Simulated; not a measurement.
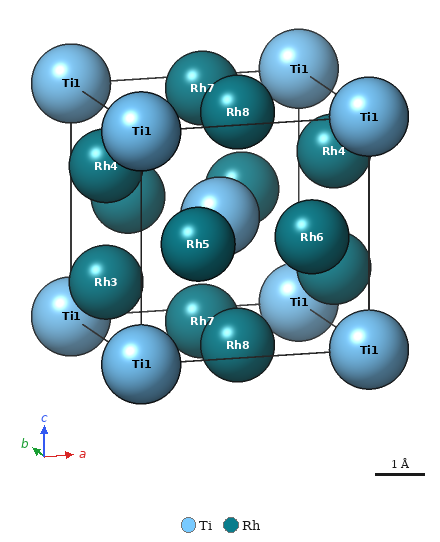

The input geometry (spheres-only view of the cell of the calculation, seen slightly off an axis; atoms are numbered from 1 in the order of the input).

TiRh₃: geometry relaxation (part 1 of 2)

System: TiRh₃ (Pm-3n, 8 atoms in the cell).
Method: DFT PBE, scalar-relativistic, plane waves, PAW, no spin polarisation.

The structure was made by swapping elements on the sites of another compound; it need not be a known phase. It belongs to a series of runs on one base structure; here: A15 type (Pm-3n, No. 223). Figures and captions count atoms from 1; the log counts them from 0 in places.

**What the program printed**
```
Engine: dft, aarch64-unknown-linux-gnu
Pseudopotentials: kind: paw
Pseudopotential: Ti, paw, valence charge 12, recommended cutoff 420 eV (normal), Ti.paw
Pseudopotential: Rh, paw, valence charge 17, recommended cutoff 420 eV (normal), Rh.paw
Functional definition: PBE
  parameter kappa = 0.804
  parameter beta = 0.06672455060314922
  exchange = pbe_x(kappa = kappa, mu = beta*pi^2/3)
  correlation = pbe_c(beta = beta)
Crystal: 8 atoms, lattice volume = 118.870 Å³
Basis set: ecut = 420 eV, 2325 PW (Γ), exchange–correlation on 72×72×72 points (8 copies of the dense FFT grid, shifted against one another)
Bands: 76, of which v1, the nominal top of the filled ones, is band 63 counted from 1 (62 counted from 0)
Symmetry: 48 space group operations
Space group: Pm-3n (ITA 223), of the structure as read, at distance tolerance 4.9e-5 Å
k-points: 35 of 512
Non-local potential: Ti, projectors of the file, l = 0: 3, l = 1: 2, l = 2: 3, l = 3: 1
Non-local potential: Rh, projectors of the file, l = 0: 3, l = 1: 2, l = 2: 2, l = 3: 1
PAW form: soft (Blöchl's): semilocal exchange-correlation on the pseudo side does not see the compensation charge
PAW one-centre angular grid: Ti, 590 points (default); XC on 64 Gauss nodes
PAW one-centre angular grid: Rh, 590 points (default); XC on 64 Gauss nodes
Initial density: superposition of atomic densities (neutral atoms: chi_scale 0, normalization atom), corrected by the library's trained network
Initial wavefunctions: pseudopotential atomic-orbital guess
Functional: x = pbe(κ = 0.804, μ = 0.2195149727645171), c = pbe(β = 0.06672455060314922)
SCF iter   1: F=—  HF=-43418.760785 eV  |F-HF|=—  |Δ(HF+E_count)|=         —  Δρ=1.80e-2  dr2=2.35e-1  ethr=1.77e-3  ⟨swp⟩=4.8  Hψ=7815  notcnv=0
preconditioner: auto → Kerker (q_TF=auto, 2.755 Å⁻¹)  [metal: Δε(μ)=0.009 eV  Ē_g=4.290 eV  σ=0.100 eV  W_gap=0.05  n_scr=32 (ndim 8)  ℏωp=26.8 eV  f_vac=0.000  D(μ)=13.06/eV (n_scr^D=178)]
SCF iter   2: F=—  HF=-43418.745893 eV  |F-HF|=—  |Δ(HF+E_count)|=   1.49e-2  Δρ=8.72e-3  dr2=7.20e-2  ethr=1.86e-4  ⟨swp⟩=1.0  Hψ=3080  notcnv=0
SCF iter   3: F=—  HF=-43418.737875 eV  |F-HF|=—  |Δ(HF+E_count)|=   8.02e-3  Δρ=1.21e-3  dr2=1.59e-3  ethr=5.72e-5  ⟨swp⟩=1.6  Hψ=2646  notcnv=0
SCF iter   4: F=—  HF=-43418.737729 eV  |F-HF|=—  |Δ(HF+E_count)|=   1.46e-4  Δρ=3.01e-4  dr2=8.29e-5  ethr=1.26e-6  ⟨swp⟩=2.2  Hψ=3381  notcnv=0
SCF iter   5: F=—  HF=-43418.737666 eV  |F-HF|=—  |Δ(HF+E_count)|=   6.27e-5  Δρ=9.22e-5  dr2=6.90e-6  ethr=6.58e-8  ⟨swp⟩=2.2  Hψ=3905  notcnv=0
SCF iter   6: F=—  HF=-43418.737665 eV  |F-HF|=—  |Δ(HF+E_count)|=   8.71e-7  Δρ=2.32e-5  dr2=2.87e-7  ethr=5.48e-9  ⟨swp⟩=2.1  Hψ=3716  notcnv=0
SCF iter   7: F=-43418.737665 eV  HF=-43418.737665 eV  |F-HF|=4.31e-9  |Δ(HF+E_count)|=   3.79e-9  Δρ=3.60e-6  dr2=1.48e-8  ethr=7.94e-11  ⟨swp⟩=10.7  Hψ=15952  notcnv=0
SCF 1 converged in 7 iterations: F = -43418.737665 eV  dr2 = 1.48e-8
  greatest PAW one-centre occupation: 1.000 electrons in one spin orbital (limit 2), on the Rh atom at site 5 (counted from 0), in its partial waves of l = 0
relax step   1: F+E_penalty+E_count = -43418.73766531 eV  Δ(F+E_penalty+E_count) = +0.000e0 eV  max|allowed force component| = 1.850e-17 eV/Å  Δτ_max = 0.0000 Å  P = -0.093 GPa  Ω = 118.870 Å³  (7 SCF iters, dr2 threshold 1.00e-7 eV, accepted)
Crystal: 8 atoms, lattice volume = 118.766 Å³
Initial density: handed on by an earlier stage of this run
Initial wavefunctions: those handed on with the density
iter 1 solved again at ethr=2.54e-7 eV; its pass at ethr=3.10e-3 eV (dr2=3.20e-4 eV) is discarded
SCF iter   1: F=—  HF=-43418.737807 eV  |F-HF|=—  |Δ(HF+E_count)|=         —  Δρ=3.73e-4  dr2=3.11e-4  ethr=2.54e-7  ⟨swp⟩=1.0  Hψ=7500  notcnv=0
preconditioner: auto → Kerker (q_TF=auto, 2.755 Å⁻¹)  [metal: Δε(μ)=0.005 eV  Ē_g=4.334 eV  σ=0.100 eV  W_gap=0.03  n_scr=32 (ndim 8)  ℏωp=26.8 eV  f_vac=0.000  D(μ)=13.96/eV (n_scr^D=202)]
SCF iter   2: F=—  HF=-43418.737800 eV  |F-HF|=—  |Δ(HF+E_count)|=   7.20e-6  Δρ=1.88e-4  dr2=8.57e-5  ethr=2.47e-7  ⟨swp⟩=1.0  Hψ=2660  notcnv=0
SCF iter   3: F=—  HF=-43418.737723 eV  |F-HF|=—  |Δ(HF+E_count)|=   7.71e-5  Δρ=2.27e-5  dr2=1.13e-6  ethr=6.80e-8  ⟨swp⟩=1.2  Hψ=2670  notcnv=0
SCF iter   4: F=—  HF=-43418.737724 eV  |F-HF|=—  |Δ(HF+E_count)|=   8.82e-7  Δρ=3.80e-6  dr2=1.43e-8  ethr=8.95e-10  ⟨swp⟩=2.3  Hψ=3603  notcnv=0
iter 5 did not close the SCF: its close was put off for the readings that it lacked (scf_convergence_deferred on its scf_iter line)
SCF iter   5: F=-43418.737724 eV  HF=-43418.737724 eV  |F-HF|=9.90e-10  |Δ(HF+E_count)|=   3.25e-9  Δρ=7.98e-7  dr2=1.38e-9  ethr=1.13e-11  ⟨swp⟩=2.0  Hψ=3649  notcnv=0
SCF iter   6: F=-43418.737724 eV  HF=-43418.737724 eV  |F-HF|=2.91e-11  |Δ(HF+E_count)|=  2.91e-11  Δρ=1.31e-7  dr2=1.58e-11  ethr=1.10e-12  ⟨swp⟩=4.1  Hψ=11378  notcnv=0
SCF 2 converged in 6 iterations: F = -43418.737724 eV  dr2 = 1.58e-11
  greatest PAW one-centre occupation: 1.000 electrons in one spin orbital (limit 2), on the Rh atom at site 7 (counted from 0), in its partial waves of l = 0
relax step   2: F+E_penalty+E_count = -43418.73772361 eV  Δ(F+E_penalty+E_count) = -5.829e-5 eV  max|allowed force component| = 4.431e-17 eV/Å  Δτ_max = 0.0000 Å  P = +0.088 GPa  Ω = 118.766 Å³  energy of the carried Pulay correction = +5.662e-5 eV  (6 SCF iters, accepted)
Crystal: 8 atoms, lattice volume = 118.817 Å³
iter 1 solved again at ethr=6.12e-8 eV; its pass at ethr=3.10e-3 eV (dr2=7.71e-5 eV) is discarded
SCF iter   1: F=—  HF=-43418.737780 eV  |F-HF|=—  |Δ(HF+E_count)|=         —  Δρ=1.83e-4  dr2=7.52e-5  ethr=6.12e-8  ⟨swp⟩=1.0  Hψ=7500  notcnv=0
preconditioner: auto → Kerker (q_TF=auto, 2.755 Å⁻¹)  [metal: Δε(μ)=0.005 eV  Ē_g=4.334 eV  σ=0.100 eV  W_gap=0.03  n_scr=32 (ndim 8)  ℏωp=26.8 eV  f_vac=0.000  D(μ)=14.00/eV (n_scr^D=202)]
SCF iter   2: F=—  HF=-43418.737716 eV  |F-HF|=—  |Δ(HF+E_count)|=   6.38e-5  Δρ=9.18e-5  dr2=2.04e-5  ethr=5.97e-8  ⟨swp⟩=1.0  Hψ=2660  notcnv=0
SCF iter   3: F=—  HF=-43418.737708 eV  |F-HF|=—  |Δ(HF+E_count)|=   8.31e-6  Δρ=1.12e-5  dr2=2.77e-7  ethr=1.62e-8  ⟨swp⟩=1.2  Hψ=2670  notcnv=0
SCF iter   4: F=—  HF=-43418.737710 eV  |F-HF|=—  |Δ(HF+E_count)|=   1.95e-6  Δρ=1.84e-6  dr2=3.13e-9  ethr=2.20e-10  ⟨swp⟩=2.3  Hψ=3612  notcnv=0
iter 5 did not close the SCF: its close was put off for the readings that it lacked (scf_convergence_deferred on its scf_iter line)
SCF iter   5: F=-43418.737710 eV  HF=-43418.737710 eV  |F-HF|=2.55e-10  |Δ(HF+E_count)|=  8.51e-10  Δρ=3.94e-7  dr2=3.53e-10  ethr=2.48e-12  ⟨swp⟩=2.0  Hψ=3759  notcnv=0
SCF iter   6: F=-43418.737710 eV  HF=-43418.737710 eV  |F-HF|=1.46e-11  |Δ(HF+E_count)|=    0.00e0  Δρ=6.15e-8  dr2=3.38e-12  ethr=1.00e-12  ⟨swp⟩=4.0  Hψ=10966  notcnv=0
SCF 3 converged in 6 iterations: F = -43418.737710 eV  dr2 = 3.38e-12
relax step   3: F+E_penalty+E_count = -43418.73770997 eV  Δ(F+E_penalty+E_count) = +1.363e-5 eV  max|allowed force component| = 4.077e-17 eV/Å  Δτ_max = 0.0000 Å  P = -0.000 GPa  Ω = 118.817 Å³  energy of the carried Pulay correction = +2.908e-5 eV  (6 SCF iters, accepted)
Initial wavefunctions: pseudopotential atomic-orbital guess (no wavefunctions were taken with the density)
iter 1 solved again at ethr=1.25e-7 eV; its pass at ethr=3.10e-3 eV (dr2=1.57e-4 eV) is discarded
SCF iter   1: F=—  HF=-43418.737767 eV  |F-HF|=—  |Δ(HF+E_count)|=         —  Δρ=1.18e-6  dr2=1.67e-9  ethr=1.25e-7  ⟨swp⟩=3.0  Hψ=14108  notcnv=0
eigensolver tolerance schedule: the retry pair's looser diagonalisation over-reported the residual by 94360.50 of it (diagonalisation noise at an unbounded share of the residual, at the tolerance the schedule requests for it); recorded, not acted on — ethr = c·dr2/N_el stays at c = 1.0e-1
preconditioner: auto → Kerker (q_TF=auto, 2.755 Å⁻¹)  [metal: Δε(μ)=0.005 eV  Ē_g=4.333 eV  σ=0.100 eV  W_gap=0.03  n_scr=32 (ndim 8)  ℏωp=26.8 eV  f_vac=0.000  D(μ)=13.99/eV (n_scr^D=202)]
SCF iter   2: F=—  HF=-43418.737702 eV  |F-HF|=—  |Δ(HF+E_count)|=   6.41e-5  Δρ=6.19e-7  dr2=2.19e-10  ethr=1.32e-12  ⟨swp⟩=3.1  Hψ=7161  notcnv=0
SCF iter   3: F=—  HF=-43418.737702 eV  |F-HF|=—  |Δ(HF+E_count)|=  2.18e-11  Δρ=4.29e-7  dr2=1.12e-10  ethr=1.00e-12  ⟨swp⟩=1.0  Hψ=2660  notcnv=0
iter 4 did not close the SCF: its close was put off for the readings that it lacked (scf_convergence_deferred on its scf_iter line)
SCF iter   4: F=-43418.737702 eV  HF=-43418.737702 eV  |F-HF|=0.00e0  |Δ(HF+E_count)|=    0.00e0  Δρ=1.50e-7  dr2=2.16e-11  ethr=1.00e-12  ⟨swp⟩=1.0  Hψ=2660  notcnv=0
iter 5 did not close the SCF: its close was put off for the readings that it lacked (scf_convergence_deferred on its scf_iter line)
SCF iter   5: F=-43418.737702 eV  HF=-43418.737702 eV  |F-HF|=0.00e0  |Δ(HF+E_count)|=  7.28e-12  Δρ=7.79e-8  dr2=6.75e-12  ethr=1.00e-12  ⟨swp⟩=1.0  Hψ=2660  notcnv=0
iter 6 did not close the SCF: its close was put off for the readings that it lacked (scf_convergence_deferred on its scf_iter line)
SCF iter   6: F=-43418.737702 eV  HF=-43418.737702 eV  |F-HF|=0.00e0  |Δ(HF+E_count)|=    0.00e0  Δρ=4.69e-8  dr2=2.48e-12  ethr=1.00e-12  ⟨swp⟩=1.0  Hψ=2660  notcnv=0
iter 7 did not close the SCF: its close was put off for the readings that it lacked (scf_convergence_deferred on its scf_iter line)
SCF iter   7: F=-43418.737702 eV  HF=-43418.737702 eV  |F-HF|=7.28e-12  |Δ(HF+E_count)|=    0.00e0  Δρ=2.24e-8  dr2=5.81e-13  ethr=1.00e-12  ⟨swp⟩=1.0  Hψ=2660  notcnv=0
SCF iter   8: F=-43418.737702 eV  HF=-43418.737702 eV  |F-HF|=0.00e0  |Δ(HF+E_count)|=    0.00e0  Δρ=5.05e-9  dr2=3.56e-14  ethr=1.00e-12  ⟨swp⟩=2.1  Hψ=7689  notcnv=0
SCF 4 converged in 8 iterations: F = -43418.737702 eV  dr2 = 3.56e-14
relax step   4: F+E_penalty+E_count = -43418.73770243 eV  Δ(F+E_penalty+E_count) = +7.540e-6 eV  max|allowed force component| = 4.756e-17 eV/Å  Δτ_max = 0.0000 Å  P = -0.000 GPa  Ω = 118.817 Å³  stress off target by 2.22e-4 GPa  SCF on the basis re-selected at this cell (its energy is not comparable with the rows above)  (8 SCF iters)
```

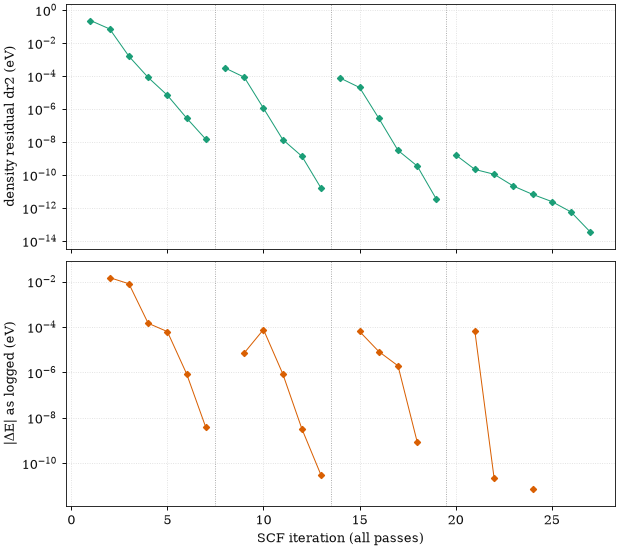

Convergence of the self-consistent field: density residual dr2 and size of the energy change against the SCF iteration. The dotted lines part the SCF passes of the relaxation: geometry steps, rejected trials and re-solves on a re-selected basis. The passes take 7, 6, 6 and 8 iterations.

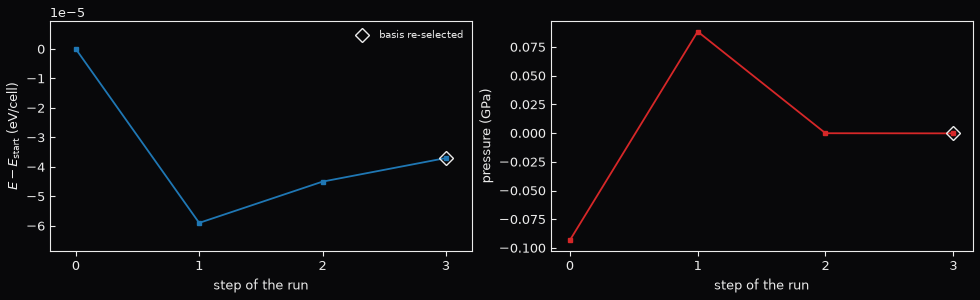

Progress of the relaxation, step by step (the first geometry is step 0 here and step 1 in the log). After 2 geometry steps the energy has fallen by next to nothing (0.0 meV per cell of the calculation). All forces vanish by symmetry, so only the cell relaxes. The pressure goes from −0.09 to 0.00 GPa. No atom moves by more than 0.005 Å. The lattice vectors keep their values. The space group stays Pm-3n (No. 223). A last SCF at the same geometry on a re-selected plane-wave basis shifts the energy by +0.0 meV per cell of the calculation.

```
basis re-selected at this cell: Δ(F+E_penalty+E_count) = +7.540e-6 eV, ΔP = -0.000 GPa vs the last step (what re-selecting the basis moved, of the pressure what is left beyond the Pulay correction that the steps carried, after the strain that the cell walked since its last selection, with what the two solves' SCF thresholds leave and, on support functions, any second-order correction that the steps lacked; it is no measure of the basis error at this ecutwfc). This SCF's stress stands 2.22e-4 GPa from its target on what of the cell is left free (relax.cell.stress_tol is 5.00e-2 GPa) and its largest allowed force component is 4.76e-17 eV/Å (relax.f_tol is 1.00e-2 eV/Å): within both
SCF converged after 8 iterations
Free energy (F): -43418.737702 eV
Harris-Foulkes:  -43418.737702 eV  (|F-HF|=0.00e0)
Internal energy: -43418.667750 eV  (E = F + TS)
E sigma→0 (E₀):  -43418.702726 eV
Entropy (-TS):   -0.069953 eV (-8.744 meV/atom)
Fermi energy:    19.151767 eV
--- Per-component energies (eV) ---
  E_band       = -981.809827
  E_kinetic    = 3986.144225
  E_local      = -11761.563599  (includes V_loc(G=0)·N_el)
  E_nonlocal   = 2146.795352
  E_hartree    = 4266.371152
  E_xc         = -1526.363550
  E_vxc        = -1915.205313  (∫ρ·V_xc dr)
  E_paw        = -23618.096414  (= ΣΔE_a)
  E_vpaw       = -1970.728451  (= ΣTr[D̂ρ^β])
  E_aug_tail   = 0.005662  (compensation charges beyond the density's cutoff)
  E_ewald      = -16911.960578
  E_smearing   = -0.069953  (= −TS)
  E_closure    = 0.000000  (closes the sum)
  Σ components = -43418.737702   (vs F -43418.737702, Δ=0.00e0)
--- Forces (eV/Å), atoms counted from 1 ---
  atom   1  Ti    -0.00000000    -0.00000000     0.00000000
  atom   2  Ti    -0.00000000     0.00000000     0.00000000
  atom   3  Rh    -0.00000000     0.00000000     0.00000000
  atom   4  Rh     0.00000000    -0.00000000    -0.00000000
  atom   5  Rh    -0.00000000     0.00000000     0.00000000
  atom   6  Rh     0.00000000    -0.00000000    -0.00000000
  atom   7  Rh     0.00000000     0.00000000     0.00000000
  atom   8  Rh    -0.00000000    -0.00000000    -0.00000000
  max |Σ_I F_I| component: 4.51e-17 eV/Å
--- Stress (GPa, compression-positive) ---
       -0.000222       0.000000      -0.000000
        0.000000      -0.000222      -0.000000
       -0.000000      -0.000000      -0.000222
  P = ⅓ Tr σ = -0.0002 GPa (-0.002 kbar)
--- Band table (eV; the first three rows and the last of 35) ---
```

Run time: the PBE cell relaxation behind this (8 atoms in its input) took 67 s (wall time) on one thread of Arm Neoverse V2, with a peak memory of 0.54 GiB. Launch command: `dft run input.yaml --threads 1 --pin off --max-ram 2560MiB --backend cpu --events-out ev --progress --plain --runs-dir out`. The host was shared, so the time is rough. The program was a development build.
